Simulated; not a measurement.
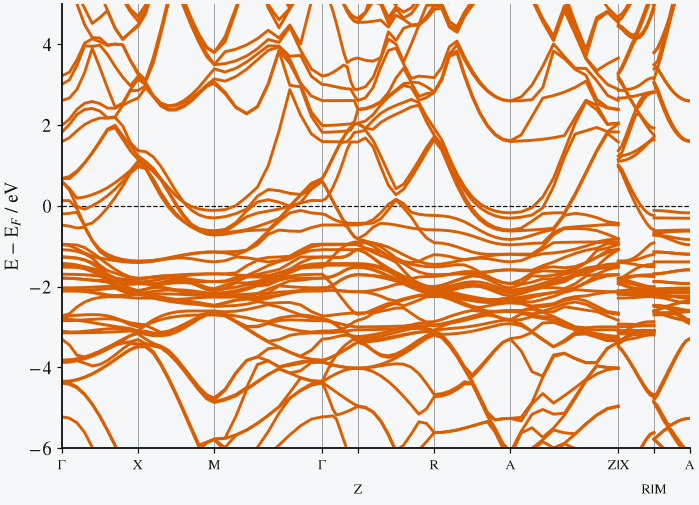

Band structure. Energies are counted from the Fermi level.

> Which of these calculations gave it?
A. Sn2Ge3Se5, space group I4/mmm (No. 139), 10 atoms in the cell; PBEsol
B. Al6CoNi5, space group P4/mmm, 12 atoms in the cell; PBE, no spin polarisation
C. TmZn, space group Pm-3m, 2 atoms in the cell; PBE, no spin polarisation

B. A metal: 6 bands cross the Fermi level along this path. At A the nearest levels lie 0.17 eV below and 1.59 eV above the Fermi level. A primitive tetragonal lattice: the path Γ–X–M–Γ–Z–R–A–Z|X–R|M–A runs through the special points of its Brillouin zone.

DFT PBE, scalar-relativistic, plane waves, PAW, no spin polarisation, 10×10×6 k mesh, 420 eV cutoff, Gaussian smearing of 0.1 eV.

The run has no spin polarisation, so a magnetic state may lie lower. The structure is an invented one, so it need not be a known or stable phase.

Cost: 3 timed runs behind this (inputs of 2 to 12 atoms) took 61 s to 6.3 min of wall time each, on 1 to 4 threads of Intel Xeon at 2.5 GHz (Skylake/Cascade Lake) or Intel Xeon at 2.7 GHz. The hosts were shared, so the times are rough. The program was a development build.
